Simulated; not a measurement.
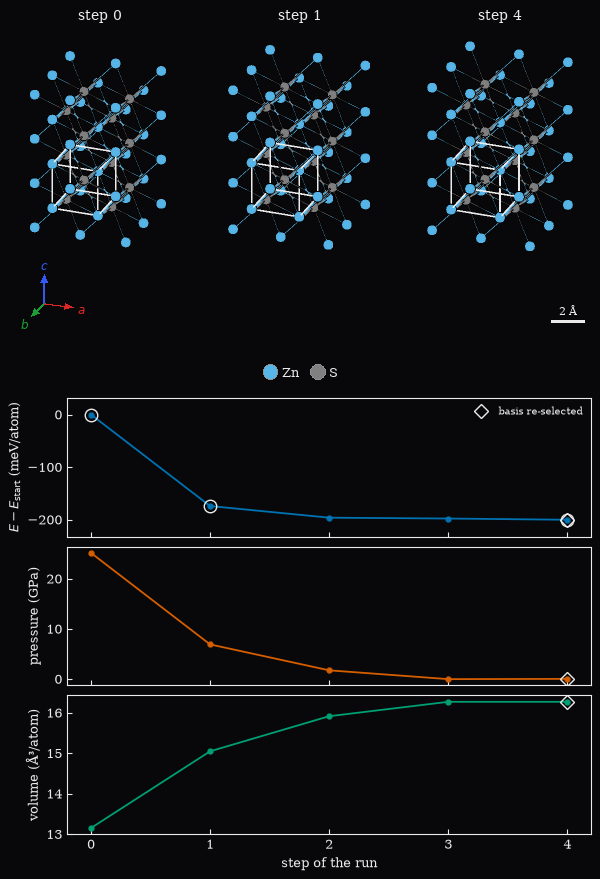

Frames of a relaxation of solid ZnS (a generated structure, set up in Pm-3m) (coarse preliminary run), marked on the history of the run. A ball-and-stick model of the cell of the calculation, repeated 2 × 2 × 3 with one cell outlined, seen from a free direction.

Computed with DFT PBE, scalar-relativistic, plane waves, PAW. Set-up: plane-wave cutoff 420 eV; k-point mesh 6 × 6 × 6; occupations gaussian; smearing width 0.1 eV; no spin polarisation; cell and atoms relaxed; force threshold 0.04 eV/Å; at most 70 steps.

Question: Describe the path.

Answer: The atoms keep their places relative to the cell (all moves are under 0.005 Å). Cell: a = b = c 2.974 → 3.193 Å (+7.4 %). Volume +23.7 %. Near-neighbour distances that change, for instance: S–Zn 2.576 → 2.765 Å. The space group stays Pm-3m (No. 221). Over 3 accepted moves (4 points after the start) the energy falls by 200 meV per atom. All forces vanish by symmetry, so only the cell relaxes. The pressure goes from 25.15 to 0.03 GPa. The SCF was repeated once at an unchanged geometry on a basis and grid sized afresh for the cell, which shifted the energy by 2.3 meV per atom at most. Energy changes below include the shifts from bases selected anew. From step 0 to 1: volume +14.4 %, energy −174 meV per atom. From step 1 to 4: volume +8.1 %, energy −26.1 meV per atom.

| step | E − E(0), meV/atom | pressure, GPa | volume, Å³/atom | note |
| --- | --- | --- | --- | --- |
| 0 | 0.00 | 25.15 | 13.151 |  |
| 1 | -174.13 | 6.90 | 15.049 |  |
| 2 | -196.29 | 1.74 | 15.916 |  |
| 3 | -197.92 | -0.02 | 16.272 |  |
| 4 | -200.22 | 0.03 | 16.272 | same geometry, new basis |

The PBE cell relaxation behind this (2 atoms in its input) took 3.5 s on one thread of Arm Neoverse V1, with a peak memory of 0.28 GiB. Command: `dft run input.yaml --threads 1 --pin off --max-ram 2560MiB --backend cpu --events-out ev --progress --plain --runs-dir out`. The host was shared, so the time is rough. The program was a development build.
